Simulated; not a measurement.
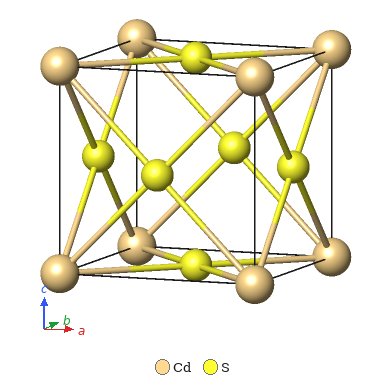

View slightly off an axis, drawn as a ball-and-stick model. The edges of the conventional unit cell are marked. Cell: a = 4.20 Å, b = 4.20 Å, c = 4.20 Å, α = 90.00°, β = 90.00°, γ = 90.00°.

Source of the structure: a structure type filled with these elements by a generator (whether the compound takes this form wasn't checked). Earlier steps of the study may have refined or changed the cell and positions. It went into a calculation with the program.

> State composition, symmetry and coordination.

The formula is CdS₃. Space group Pm-3m (No. 221), lattice primitive cubic. Type of structure: Cu₃Au (L1₂) type. Atoms per cell: 4 (1 Cd, 3 S). Cd is coordinated by twelve S in a cuboctahedral arrangement at about 3.0 Å. S is coordinated by four Cd in a square planar arrangement at about 3.0 Å. The bonds build a three-dimensional framework.

Run with an electronic-structure code, DFT PBE, scalar-relativistic, plane waves, PAW and these settings: a kinetic-energy cutoff of 420 eV, k-grid 12×12×12, Gaussian smearing of 0.1 eV, no spin polarisation.

> What is the band gap, if any?

No gap: in this calculation bands cross the Fermi level.

> What does a Bader analysis give?

Cd +0.94 e; S -0.31 e.

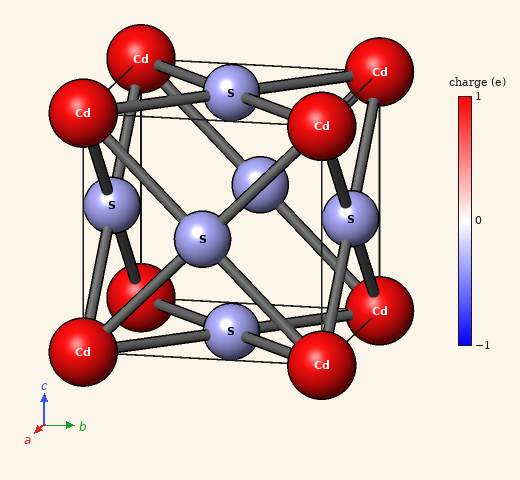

The atoms coloured by those charges. The run's cell of 4 atoms is drawn.

> Can this geometry be taken as optimised?

Yes. All forces vanish to within 0.01 eV/Å. The pressure is 0.0 GPa, close to zero.

Timing: the PBE single point behind this (4 atoms in its input) needed 55 s of wall time on one thread of Arm Neoverse N1, with a peak memory of 0.42 GiB. Launch command: `dft run input.yaml --threads 1 --pin off --max-ram 2560MiB --backend cpu --events-out ev --progress --plain --runs-dir out`. The host was shared, so the time is rough. The program was a development build.
